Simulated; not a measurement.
**AlNi5: density, localisation and related maps**

```
CELL_PARAMETERS angstrom
2.60880 0.00000 0.00000
0.00000 2.60880 0.00000
0.00000 0.00000 9.96038
ATOMIC_POSITIONS crystal
Al 0.00000 0.00000 0.00000
Ni 0.50000 0.50000 0.16597
Ni 0.50000 0.50000 0.83403
Ni 0.00000 0.00000 0.33635
Ni 0.50000 0.50000 0.50000
Ni 0.00000 0.00000 0.66365
```

Space group P4/mmm; a structure generated by program, which may or may not match a known phase; computed pressure about −15 GPa in this cell; spin-polarised.

Theory: DFT LDA, scalar-relativistic, plane waves, PAW.

In a PAW calculation such maps are meaningful between the atoms, not at the nuclei.

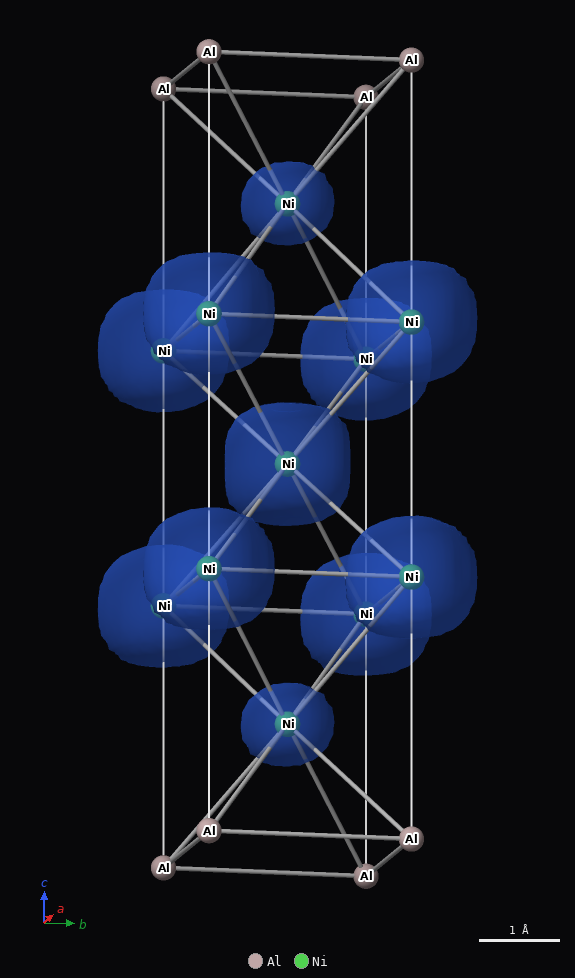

Figure 1. Isosurface of the spin density at +0.03 e/Å³ (blue), seen at an oblique angle. Sticks mark near contacts.

### Which atoms carry the moments, and with what signs?

The largest spin moments sit on Ni: +0.6 μB (×3) in one cell of 6 atoms: parallel main moments (a ferromagnetic arrangement) in this solution. The cell of the calculation (6 atoms) carries 1.9 μB of net spin moment.

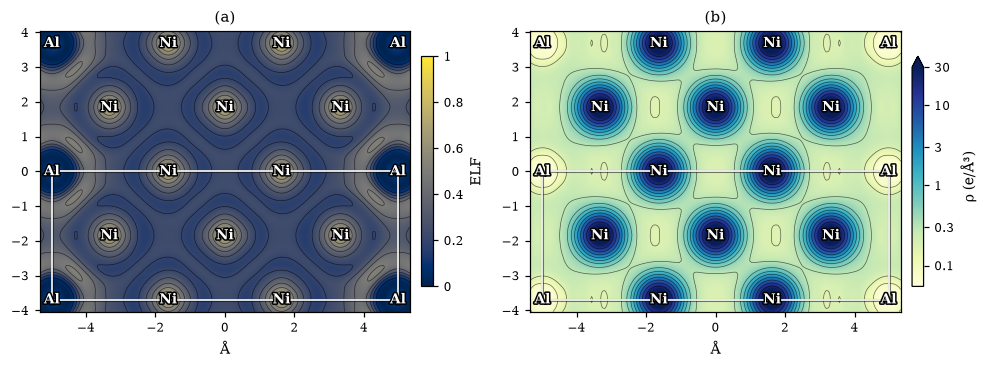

Figure 2. (a) ELF; (b) valence electron density on the (110) plane of the conventional cell.

### What does the map show?

The section cuts through Al and Ni sites. Ni–Ni (2.46 Å): ρ is about 0.33 e/Å³ halfway; the ELF is about 0.25 at the midpoint: no localised pair shows between them. Al–Ni (2.48 Å): ρ at the midpoint is about 0.32 e/Å³; the ELF is about 0.40 at the midpoint. Ni–Ni (2.51 Å): ρ at the midpoint is about 0.3 e/Å³; the ELF is about 0.25 at the midpoint (no shared electron pair shows on this line). Between the atoms the lowest density in this plane is 0.15 e/Å³. The features right at Ni lie inside the PAW spheres, where the map follows smoothed inner orbitals and isn't to be read closely.

### Does the calculation give a band gap?

It is metallic or semimetallic at this level of theory: no gap opens.

### What Bader charges does the calculation give?

Electrons move from Al towards Ni. Bader charges: Al +1.61 and Ni −0.80 to +0.01 e.

Time and hardware: the LDA single point behind this (6 atoms in its input) needed 4.5 min of wall time on one thread of AMD EPYC 7R43 (Zen 3), with a peak memory of 0.91 GiB. The command was `dft run input.yaml --threads 1 --pin off --max-ram 2560MiB --backend cpu --events-out ev --progress --plain --runs-dir out`. The host was shared, and the program was a development build.
